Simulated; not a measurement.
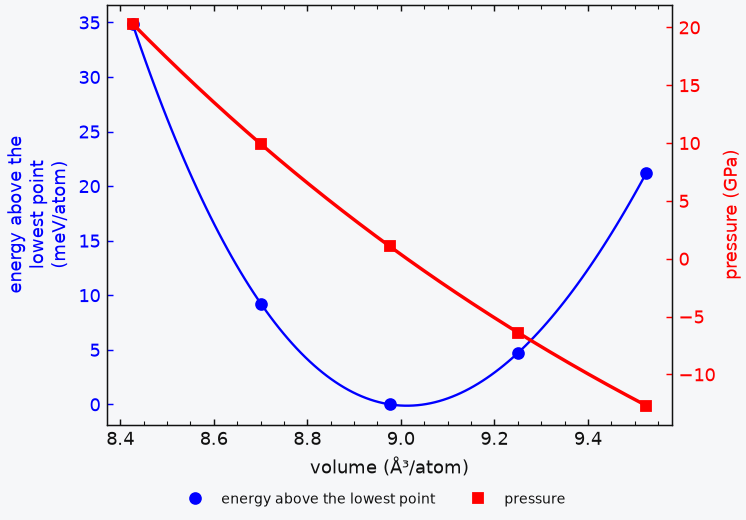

The plot gives the computed energy above the lowest point and pressure against volume for VO, space group Fm-3m (No. 225) (one of a set of cubic test structures, which need not be the stable phase).

How it was computed, with a development build: equation of state of a cubic crystal from periodic Kohn-Sham density functional theory without spin, third-order Birch-Murnaghan fit to the free energies; pressure corrected for the finite basis. Level: r2SCAN.

- structure type: rock salt
- atoms in cell: 2
- space group number: 225
- lattice centring: face-centred primitive
- k mesh: 14×14×14
- occupation method: Fermi–Dirac
- occupation width: 0.1 eV
- wave cutoff: 1050 eV
- datasets: hand-made PAW
- density tolerance: 1e−09 eV
- bands: 14
- density cutoff ratio: 5
- search for lower states: default
- xc grid level: 2

Question: How stiff is the solid, and where is its volume at rest?

Answer: A third-order Birch–Murnaghan fit gives V0 = 9.01 Å³/atom, B0 = 260 GPa and B′ = 4.4.

Question: What does the pressure do across the range?

Answer: It falls from 20.3 GPa at volume 8.4262 Å³/atom to −12.7 GPa at 9.5252 Å³/atom, and changes sign near 9.02 Å³/atom.

Keep in mind: no spin polarisation, a magnetic state may lie lower.
